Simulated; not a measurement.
**Band-structure calculation of SnS2 (part 2 of 2)**

Continued. System: SnS2 (P-3m1, 3 atoms in the cell). Method: DFT, r2SCAN with spin-orbit coupling, plane waves, PAW; cutoff 500 eV, 12×12×4 k-mesh, fixed occupations. The structure was built on a prototype by a generator. The geometry comes from this level: r2scan-rvv10 (a point of a series of strains). It belongs to a series of runs on one base structure; here: epitaxial_xy strain -1.0%.

Geometry of the input (Å; fractional positions):
```
3.6241  0.0000  0.0000
-1.8121  3.1386  0.0000
0.0000  0.0000  6.0119
Sn 0.0000  0.0000  0.0000
S  0.3333  0.6667  0.2457
S  0.6667  0.3333  0.7543
```

## File rho_z.tsv, continued
```
3.473555	8.313395e-2	0.000000e0	0.000000e0	0.000000e0	0.000000e0
3.607154	1.177391e-1	0.000000e0	0.000000e0	0.000000e0	0.000000e0
3.740752	1.633946e-1	0.000000e0	0.000000e0	0.000000e0	0.000000e0
3.874350	2.157660e-1	0.000000e0	0.000000e0	0.000000e0	0.000000e0
4.007948	2.655611e-1	0.000000e0	0.000000e0	0.000000e0	0.000000e0
4.141547	3.029131e-1	0.000000e0	0.000000e0	0.000000e0	0.000000e0
4.275145	3.246233e-1	0.000000e0	0.000000e0	0.000000e0	0.000000e0
4.408743	3.370503e-1	0.000000e0	0.000000e0	0.000000e0	0.000000e0
4.542342	3.502272e-1	0.000000e0	0.000000e0	0.000000e0	0.000000e0
4.675940	3.683928e-1	0.000000e0	0.000000e0	0.000000e0	0.000000e0
4.809538	3.864570e-1	0.000000e0	0.000000e0	0.000000e0	0.000000e0
4.943136	3.961930e-1	0.000000e0	0.000000e0	0.000000e0	0.000000e0
5.076735	3.970849e-1	0.000000e0	0.000000e0	0.000000e0	0.000000e0
5.210333	4.032025e-1	0.000000e0	0.000000e0	0.000000e0	0.000000e0
5.343931	4.410755e-1	0.000000e0	0.000000e0	0.000000e0	0.000000e0
5.477530	5.388246e-1	0.000000e0	0.000000e0	0.000000e0	0.000000e0
5.611128	7.075327e-1	0.000000e0	0.000000e0	0.000000e0	0.000000e0
5.744726	9.197032e-1	0.000000e0	0.000000e0	0.000000e0	0.000000e0
5.878324	1.104024e0	0.000000e0	0.000000e0	0.000000e0	0.000000e0
```

## File v_z.tsv
```
# z_ang	v_es[eV]	v_tot[eV]	b_x[eV]	b_y[eV]	b_z[eV]
# format = dft-planar-average/11
# xc	r2scan
# density_cutoff_ev	2000
# datasets	Sn=:simpson_from_first_knot:soft:shift=0	S=:simpson_from_first_knot:soft:shift=0
# lattice	3.624147258	-0.000000000	0.000000000
# lattice	-1.812073629	3.138603593	0.000000000
# lattice	0.000000000	0.000000000	6.011922675
# sites	3
# site	50	0.000000000	0.000000000	0.000000000
# site	16	0.000000000	2.092402395	1.477314668
# site	16	1.812073629	1.046201198	4.534608007
0.000000	5.193871e0	-8.694071e0	0.000000e0	0.000000e0	0.000000e0
0.133598	4.875561e0	-8.925141e0	0.000000e0	0.000000e0	0.000000e0
0.267197	4.059022e0	-9.452683e0	0.000000e0	0.000000e0	0.000000e0
0.400795	3.078917e0	-9.929419e0	0.000000e0	0.000000e0	0.000000e0
0.534393	2.293932e0	-1.017361e1	0.000000e0	0.000000e0	0.000000e0
0.667991	1.811591e0	-1.029022e1	0.000000e0	0.000000e0	0.000000e0
0.801590	1.508484e0	-1.040451e1	0.000000e0	0.000000e0	0.000000e0
0.935188	1.308705e0	-1.061195e1	0.000000e0	0.000000e0	0.000000e0
1.068786	1.202169e0	-1.071266e1	0.000000e0	0.000000e0	0.000000e0
1.202385	1.208552e0	-1.066214e1	0.000000e0	0.000000e0	0.000000e0
1.335983	1.387688e0	-1.045699e1	0.000000e0	0.000000e0	0.000000e0
1.469581	1.731781e0	-9.897893e0	0.000000e0	0.000000e0	0.000000e0
1.603179	2.239507e0	-9.037397e0	0.000000e0	0.000000e0	0.000000e0
1.736778	3.002482e0	-7.748850e0	0.000000e0	0.000000e0	0.000000e0
1.870376	4.182383e0	-6.001195e0	0.000000e0	0.000000e0	0.000000e0
2.003974	5.873944e0	-3.668240e0	0.000000e0	0.000000e0	0.000000e0
2.137573	7.839983e0	-9.519409e-1	0.000000e0	0.000000e0	0.000000e0
2.271171	9.591720e0	1.578313e0	0.000000e0	0.000000e0	0.000000e0
2.404769	1.080524e1	3.599852e0	0.000000e0	0.000000e0	0.000000e0
2.538367	1.155247e1	5.072945e0	0.000000e0	0.000000e0	0.000000e0
2.671966	1.202000e1	6.184620e0	0.000000e0	0.000000e0	0.000000e0
2.805564	1.229270e1	6.973249e0	0.000000e0	0.000000e0	0.000000e0
2.939162	1.241813e1	7.563427e0	0.000000e0	0.000000e0	0.000000e0
3.072760	1.241813e1	7.563427e0	0.000000e0	0.000000e0	0.000000e0
3.206359	1.229270e1	6.973249e0	0.000000e0	0.000000e0	0.000000e0
3.339957	1.202000e1	6.184620e0	0.000000e0	0.000000e0	0.000000e0
3.473555	1.155247e1	5.072945e0	0.000000e0	0.000000e0	0.000000e0
3.607154	1.080524e1	3.599852e0	0.000000e0	0.000000e0	0.000000e0
3.740752	9.591720e0	1.578313e0	0.000000e0	0.000000e0	0.000000e0
3.874350	7.839983e0	-9.519409e-1	0.000000e0	0.000000e0	0.000000e0
4.007948	5.873944e0	-3.668240e0	0.000000e0	0.000000e0	0.000000e0
4.141547	4.182383e0	-6.001195e0	0.000000e0	0.000000e0	0.000000e0
4.275145	3.002482e0	-7.748850e0	0.000000e0	0.000000e0	0.000000e0
4.408743	2.239507e0	-9.037397e0	0.000000e0	0.000000e0	0.000000e0
4.542342	1.731781e0	-9.897893e0	0.000000e0	0.000000e0	0.000000e0
4.675940	1.387688e0	-1.045699e1	0.000000e0	0.000000e0	0.000000e0
4.809538	1.208552e0	-1.066214e1	0.000000e0	0.000000e0	0.000000e0
4.943136	1.202169e0	-1.071266e1	0.000000e0	0.000000e0	0.000000e0
5.076735	1.308705e0	-1.061195e1	0.000000e0	0.000000e0	0.000000e0
5.210333	1.508484e0	-1.040451e1	0.000000e0	0.000000e0	0.000000e0
5.343931	1.811591e0	-1.029022e1	0.000000e0	0.000000e0	0.000000e0
5.477530	2.293932e0	-1.017361e1	0.000000e0	0.000000e0	0.000000e0
5.611128	3.078917e0	-9.929419e0	0.000000e0	0.000000e0	0.000000e0
5.744726	4.059022e0	-9.452683e0	0.000000e0	0.000000e0	0.000000e0
5.878324	4.875561e0	-8.925141e0	0.000000e0	0.000000e0	0.000000e0
```

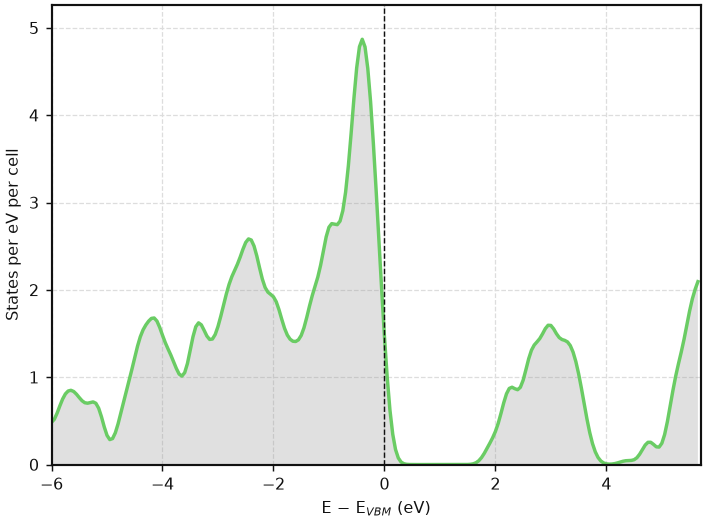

Density of states (the curve is built from the levels of the k mesh with Gaussians 0.3 eV wide, which also blur the band edges), with energies from the valence-band top. There is a gap of 1.90 eV on the k-point mesh. Small ripples come from the finite k-point mesh.

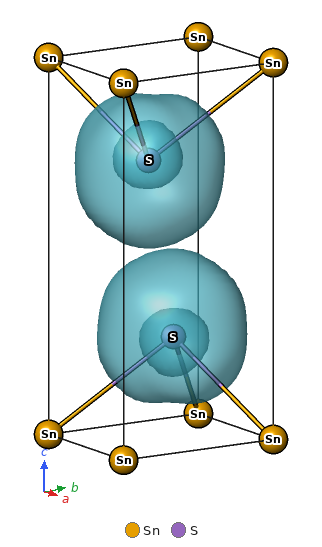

Isosurface of the ELF at 0.7 (cyan), seen slightly off an axis. Core shells and regions of very low density are left out. Sticks mark near contacts. The outline is the cell set on symmetry axes. Values along some short contacts: Sn–S (2.56 Å): the ELF is about 0.60 at the midpoint. The plotted fields are those of the smooth pseudo-waves, so they aren't physical inside the PAW spheres.

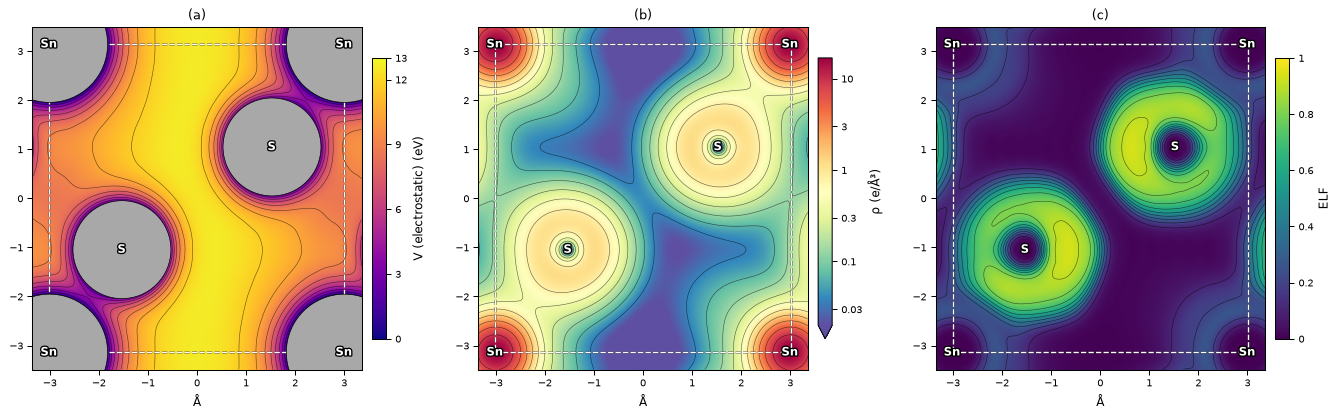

(a) electrostatic potential (local pseudopotential plus Hartree) felt by an electron; (b) valence charge density (pseudo); (c) ELF on the (110) plane of the conventional cell. Grey discs, where drawn, cover atomic cores. Sn–S (2.56 Å): ρ is about 0.46 e/Å³ halfway; the ELF is about 0.60 at the midpoint. Away from the nuclei the density in this plane falls to 0.008 e/Å³ at its lowest. Outside the cores the potential energy rises away from the atoms and is highest about 1.9 Å from the nearest atoms; outside the discs it spans about 12 eV, and its zero is arbitrary.

## Summary

- outcome: converged
- space group (tolerance 0.01 Å): P-3m1 (164)
- electrons treated: 26
- free energy: −7840.9164 eV
- Fermi energy: 6.059 eV
- gap on the k-point mesh: 1.90 eV
- net moment of the cell: 0.00 μB
- integrated absolute moment: 0.00 μB
- pressure: 1.97 GPa
- largest force (length of the vector): 0.044 eV/Å
- wall time: 16 s (CPU time 25 s)
- peak memory: 1.4 GiB

Hardware: one NVIDIA H100 GPU, with 2 threads of AMD EPYC 7R13 (Zen 3). The host was shared with other jobs. The program was a development build.
